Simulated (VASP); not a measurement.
SnTe (2 atoms in the cell), run with VASP.

INCAR
```
ENCUT = 520.000000
EDIFF = 1.00e-07
GGA = PE
PREC = Accurate
IBRION = -1
ISIF = 2
NBANDS = 17
NSW = 0
LASPH = .TRUE.
LCHARG = .FALSE.
LWAVE = .FALSE.
LREAL = .FALSE.
NELM = 96
ISMEAR = 1
SIGMA = 5.0
```

KPOINTS
```
KPOINTS created by Atomic Simulation Environment
0
Gamma
6 6 6
0 0 0
```

POSCAR
```
Sn Te
 1.0000000000000000
     0.0000000000000000    3.5839840091999999    3.4764644889000000
     3.5839840091999999    0.0000000000000000    3.4764644889000000
     3.5839840091999999    3.5839840091999999    0.0000000000000000
 Sn  Te
   1   1
Cartesian
  0.0000000000000000  0.0000000000000000  0.0000000000000000
  1.7919920046000000  1.7919920046000000  1.7382322444500000
```

Q: What does the convergence history look like?

A: It converged, after 15 steps. The energy change comes down, with one marked jump up, by a factor of about 25, at step 14. The input holds a fault (smearing far too wide). The SCF closed all the same, which doesn't make the results meaningful for the real system.

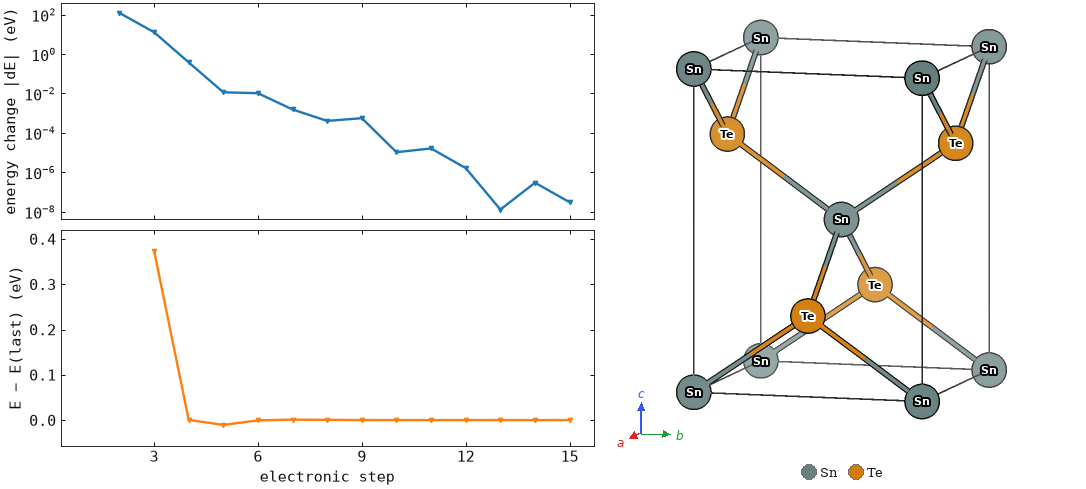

Beside the plot: the structure in its conventional cell.

Electronic steps of a calculation: energy change |dE|, free energy less its last value. The first two energies lie far off the scale and aren't drawn.

Timing: the VASP run behind this (2 atoms in its input) took 43 s (wall time) on one MPI rank of Intel Xeon Platinum 8488C. The command was `mpirun -np 1 vasp_std`. The host was shared with other jobs, which can slow a run.
